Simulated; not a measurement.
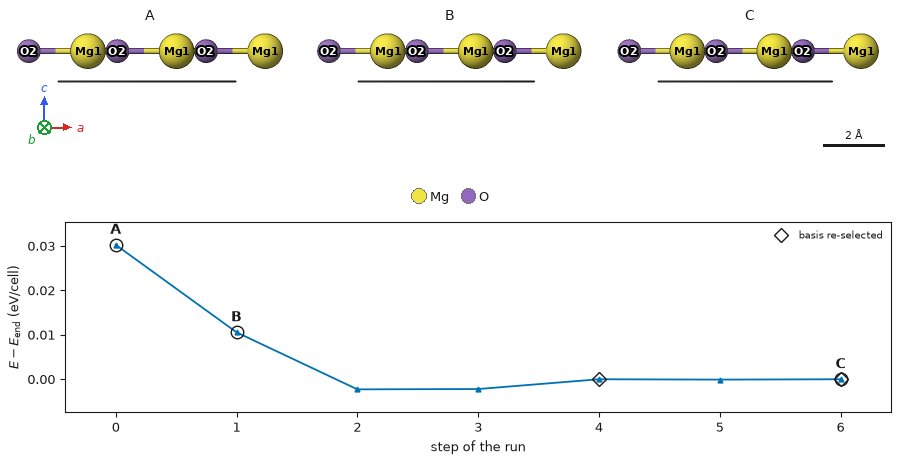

Frames of a relaxation of a slab of composition MgO, marked on the history of the run. A ball-and-stick model of the 2 × 2 repeat of the cell, outlined in the plane, without the vacuum, seen along the b axis.

Computed with DFT PBE, scalar-relativistic, plane waves, PAW. Set-up: plane-wave cutoff 420 eV; k-point mesh 12 × 12 × 1; occupations gaussian; smearing width 0.02 eV; no spin polarisation; cell and atoms relaxed; force threshold 0.005 eV/Å; at most 80 steps.

**Describe the path.**

The energy falls by 30.3 meV per cell of the calculation in 4 accepted moves (6 points after the start). All forces vanish by symmetry, so only the cell relaxes. The SCF was repeated twice at an unchanged geometry on a basis and grid sized afresh for the cell, which shifted the energy by 2.2 meV per cell of the calculation at most. No atom moves by more than 0.005 Å relative to the cell and the layer's centre. In the plane the drawn cell goes a 6.740 → 6.603 Å (−2.0 %), b 6.740 → 6.603 Å (−2.0 %). Among the contacts that change: Mg1–O2 1.946 → 1.906 Å. The program noted that it reset the height of the cell. Energy changes below include the shifts from bases selected anew. From step 0 to 1: energy −19.7 meV per cell of the calculation. From step 1 to 6: energy −10.6 meV per cell of the calculation.

```
step  E − E(0), meV/atom                      note
   0                0.00                          
   1               -9.85                          
   2              -16.26                          
   3              -16.23                          
   4              -15.13  same geometry, new basis
   5              -15.17                          
   6              -15.13  same geometry, new basis
```

A run of the PBE cell relaxation behind this (2 atoms in its input) took 8.3 s (wall time) on 4 threads of Intel Xeon Platinum 8259CL (Skylake/Cascade Lake), with a peak memory of 0.56 GiB. Launch command: `dft run input.yaml --threads 4 --pin off --max-ram 9216MiB --backend cpu --events-out ev --progress --plain --runs-dir out`. The host was shared, so the time is rough. The program was a development build.
